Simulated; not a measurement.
```
CELL_PARAMETERS angstrom
2.02235 0.00000 -2.02235
-2.02235 2.02235 0.00000
14.83233 14.83233 14.83233
ATOMIC_POSITIONS crystal
Mn 0.00000 0.00000 0.00000
Mn 0.66667 0.33333 0.33333
Mn 0.33333 0.66667 0.66667
Pt 0.00000 0.00000 0.25000
Pt 0.66667 0.33333 0.58333
Pt 0.33333 0.66667 0.91667
Mn 0.33333 0.66667 0.16667
Mn 0.00000 0.00000 0.50000
Mn 0.66667 0.33333 0.83333
Pt 0.66667 0.33333 0.08333
Pt 0.33333 0.66667 0.41667
Pt 0.00000 0.00000 0.75000
```

Space group R-3m; started from the CuPt (L1_1) prototype, which need not be the ambient phase; spin-polarised.

Method: DFT PBE, scalar-relativistic, plane waves, PAW.

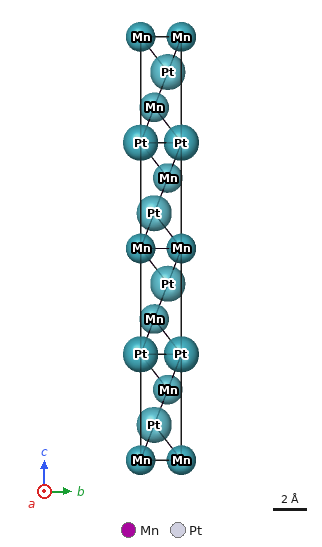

MnPt. Isosurface of the valence electron density at 0.6 e/Å³ (cyan), seen along the a axis. Sticks mark near contacts.

The density is the valence pseudo-density of a PAW calculation; it isn't the true density close to the nuclei.

**Which contacts does the surface bridge?**

At this value the density breaks into separate islands; it holds about 80 % of the electrons treated as valence (semicore included). It bridges none of the near contacts. It is pinched off along the shortest Mn–Pt (2.70 Å), Mn–Mn (2.86 Å) and Pt–Pt (2.86 Å) contacts. On the grid the lowest density along these lines, outside the cores, is 0.31 e/Å³ (Mn–Pt, 2.70 Å), 0.19 e/Å³ (Mn–Mn, 2.86 Å) and 0.33 e/Å³ (Pt–Pt, 2.86 Å).

**How are the moments arranged in this solution?**

Antiferromagnetic in this solution, which needn't be the ground state, with nearest magnetic neighbours parallel and the sign changing further off; site moments Mn: +3.7 μB (×3) and −3.7 μB (×3) in one cell of 12 atoms.

The PBE single point behind this (4 atoms in its input) took 28 s on one thread of AMD EPYC 9R45 (Zen 5), with a peak memory of 1.1 GiB. The command was `dft run input.yaml --threads 1 --pin off --max-ram 2560MiB --backend cpu --events-out ev --progress --plain --runs-dir out`. The host was shared, so the time is rough. The program was a development build.
